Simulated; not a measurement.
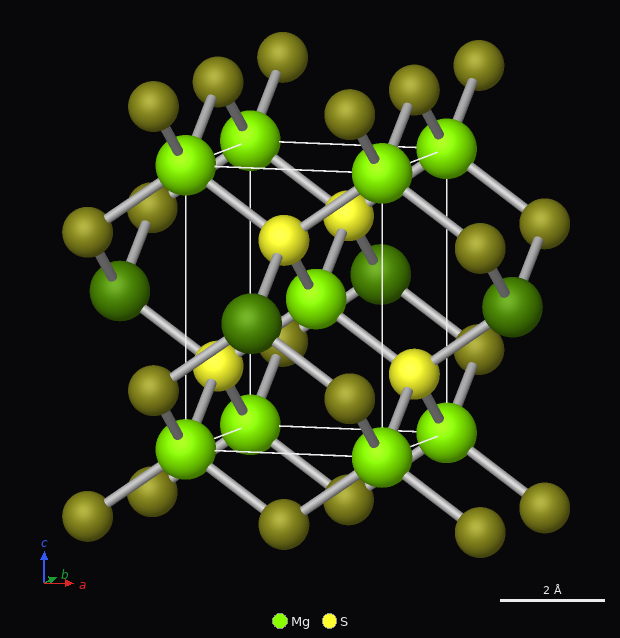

A ball-and-stick rendering, viewed slightly off an axis. The frame is the conventional unit cell; atoms at its boundary are shown with their periodic copies. Bonded atoms from the next cells complete the picture, in fainter colours.

MgS, space group I-4m2 (No. 119), a = 4.003 Å, b = 4.003 Å, c = 5.549 Å, α = 90.00°, β = 90.00°, γ = 90.00°. The cell started as a structure type filled with these elements by a generator (whether the compound takes this form wasn't checked). The cell was then strained or its atoms displaced on purpose. It was the input of a calculation with the program.

This one geometry was computed with an electronic-structure code (DFT, plane waves, PAW) at three levels of theory: PBE, HSE06 and r2SCAN. It was relaxed with r2SCAN and then strained.

How does the band gap change with the level of theory?

Answer. PBE: a gap of 3.53 eV, direct; r2SCAN: a gap of 4.21 eV, direct; HSE06: a gap of 4.60 eV, direct.

Collect the results in a table.

Answer.
| level | cutoff (eV) | k-mesh of the run's cell | gap (eV) | pressure (GPa) |
| --- | --- | --- | --- | --- |
| PBE | 420 | 8×8×8 | 3.53 | 2.3 |
| HSE06 | 420 | 6×6×6 | 4.60 | 1.3 |
| r2SCAN | 500 | 8×8×8 | 4.21 | 1.3 |

Gaps are taken on the k-mesh, the band path or extra points of each run.

Wall-clock times with 2 atoms in the input: PBE single point, 1.4 s on 2 threads; r2SCAN single point, 2.7 s on 2 threads; HSE06 single point, 50 s on one NVIDIA H100 GPU, with 2 threads. They ran on 2 threads of AMD EPYC 7R13 (Zen 3), plus one NVIDIA H100 GPU for one of the runs. Each time covers all that its run computed. The hosts were shared, so the times are rough. The program was a development build.
